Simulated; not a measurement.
Given this structure, coordinates from a relaxation (final pressure about 9.6 GPa) with DFT, PAW plane waves, pbe; the starting structure was generated, so it need not be a known form of this composition, written in its standard cell:

```cif
data_structure
_symmetry_space_group_name_H-M 'P-62m'
_symmetry_Int_Tables_number 189
_cell_length_a 7.5619
_cell_length_b 7.5619
_cell_length_c 3.9112
_cell_angle_alpha 90.000
_cell_angle_beta 90.000
_cell_angle_gamma 120.000
_cell_volume 193.69
loop_
_atom_site_label
_atom_site_type_symbol
_atom_site_symmetry_multiplicity
_atom_site_Wyckoff_symbol
_atom_site_fract_x
_atom_site_fract_y
_atom_site_fract_z
_atom_site_occupancy
Rh1 Rh 1 b 0.00000 0.00000 0.50000 1
In1 In 3 f 0.00000 0.75040 0.00000 1
La1 La 3 g 0.00000 0.41225 0.50000 1
Rh2 Rh 2 c 0.66667 0.33333 0.00000 1
```

Question: What does the kinematic electron diffraction pattern along [210] look like at 80 kV (B = 0.3 Å²)?

Answer: The spots form a rectangular net whose two shortest vectors correspond to d = 3.91 Å and 3.78 Å, 90.0° apart. They are 0 0 1 (weak) and 1 -2 0 (weak). The pattern has symmetry 2mm. No reflection of this zone is absent.

Strongest reflections with d > 1.20 Å, one of each family (|F|² from tabulated Gaussian fits of the electron scattering factors, times a small damping for the curvature of the Ewald sphere):

| hkl | d (Å) | I (strongest = 100) |
| --- | --- | --- |
| 0 0 2 | 1.956 | 100 |
| 1 -2 1 | 2.718 | 42 |
| 1 -2 3 | 1.233 | 8 |
| 3 -6 0 | 1.260 | 8 |
| 2 -4 0 | 1.890 | 7 |
| 2 -4 2 | 1.359 | 3 |

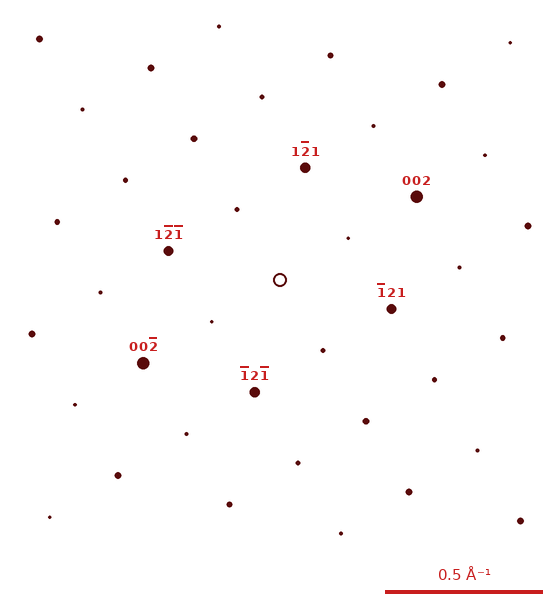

Calculated pattern, seen from the source side with [210] pointing towards the source.

The run behind this (9 atoms in its input) took 73 s of wall time on 2 threads of Intel Xeon 6975P-C (Granite Rapids). Launch command: `dft run input.yaml --threads 2 --pin off --max-ram 3584MiB --backend cpu --events-out ev --progress --plain --runs-dir out`. The host was shared, so the time is rough. The program was a development build.
